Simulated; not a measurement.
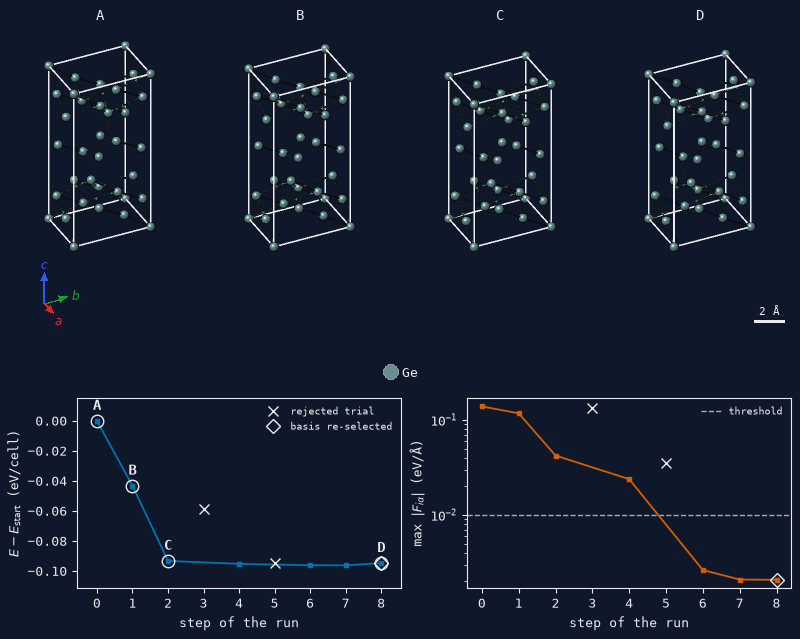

Frames of a relaxation of crystalline Ge (a generated structure, set up in R-3), marked on the history of the run. Style: ball-and-stick. Shown: the conventional cell (3 times the calculation's cell), slightly off an axis. Lengths and directions refer to the drawn axes.

Theory: DFT PBE, scalar-relativistic, plane waves, PAW. (plane-wave cutoff 420 eV; k-point mesh 6 × 6 × 6; occupations gaussian; smearing width 0.1 eV; no spin polarisation; cell and atoms relaxed; force threshold 0.01 eV/Å; at most 80 steps)

**Describe the path.**

Over 5 accepted moves (8 points after the start) the energy falls by 94.7 meV per cell of the calculation. Largest force component: 0.14 eV/Å at the start, 0.0021 eV/Å at the end. The pressure goes from 0.24 to 0.00 GPa. The line search rejected the trial steps at points 3, 5 of the run, counted from 0. At 1 point the geometry stayed and the basis and grid were re-selected for the new cell (energy shift of 1.5 meV per cell of the calculation at most each time). The largest moves relative to the cell, 0.17 Å, are those of Ge atoms. Cell: a = b 7.207 → 7.220 Å (+0.2 %), c 10.809 → 10.199 Å (−5.6 %). Volume −5.3 %. Some distances before and after: Ge–Ge 2.577 → 2.734 Å, Ge–Ge 2.590 → 2.652 Å, Ge–Ge 2.788 → 2.801 Å. Bond angles that change, for instance: Ge–Ge–Ge 103.8° → 94.0°, Ge–Ge–Ge 99.3° → 105.0°, Ge–Ge–Ge 80.7° → 75.0°. The space group stays R-3 (No. 148). Energy changes below include the shifts from bases selected anew. From step 0 to 1: Ge atoms move most (0.05 Å), volume −2.3 %, energy −43.2 meV per cell of the calculation. From step 1 to 2: Ge atoms move most (0.13 Å), volume −3.3 %, energy −50.0 meV per cell of the calculation. From step 2 to 8: Ge atoms move most (0.02 Å), volume +0.3 %, energy −1.5 meV per cell of the calculation.

Time and hardware: the PBE cell relaxation behind this (7 atoms in its input) took 1.7 min on one thread of Intel Xeon Platinum 8559C (Emerald Rapids), with a peak memory of 0.64 GiB. The command was `dft run input.yaml --threads 1 --pin off --max-ram 2560MiB --backend cpu --events-out ev --progress --plain --runs-dir out`. The host was shared with other jobs. The program was a development build.
